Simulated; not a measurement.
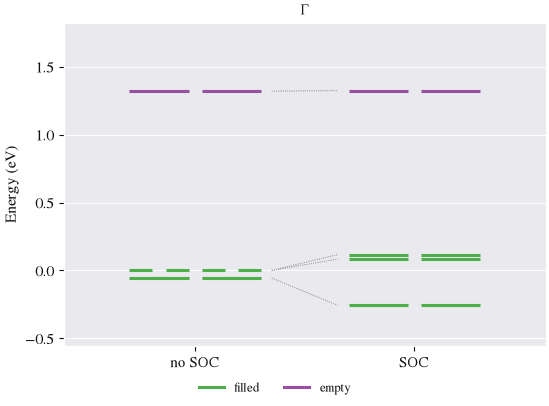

Levels at Γ, each bar one state with spin counted. Zero is the valence top without spin-orbit coupling, and the two sets are aligned on the mean of the six top valence states at Γ.

System: wurtzite CdSe, space group P6_3mc (No. 186), 4 atoms in the cell, relaxed with r2SCAN, then under −3 % hydrostatic strain; a = 4.211 Å, c = 6.864 Å (hexagonal axes). Run without spin-orbit coupling: r2SCAN, built-in PAW set, 12×12×4 k mesh, 500 eV cutoff, fixed occupations. Run with it: r2SCAN, built-in PAW set, 12×12×4 k mesh, 500 eV cutoff, Fermi-Dirac smearing of 0.02 eV. Neither carries moments.

Q: How does spin-orbit coupling change the valence top at Γ?

A: Without it a twofold level lies 0.057 eV above a single one. The coupling mixes them into three pairs, the lower two 0.033 and 0.373 eV under the top one.

Q: What happens to the direct gaps?

A: The vertical gap goes from 1.32 to 1.21 eV at Γ.

Q: And the smallest gap over all k points computed?

A: It narrows from 1.32 eV (valence top at Γ, conduction bottom at Γ) to 1.21 eV.

The PAW data sets were made with another functional. LDA, GGA and most meta-GGA functionals understate gaps.

Time and hardware: of two timed runs behind this (inputs of 4 atoms), the shorter needed 20 s of wall time and the longer 27 s, on 2 threads of AMD EPYC 7R13 (Zen 3), plus one NVIDIA H100 GPU for one of the runs. Of these: r2SCAN single point, 20 s on 2 threads. The hosts were shared with other jobs. The program was a development build.
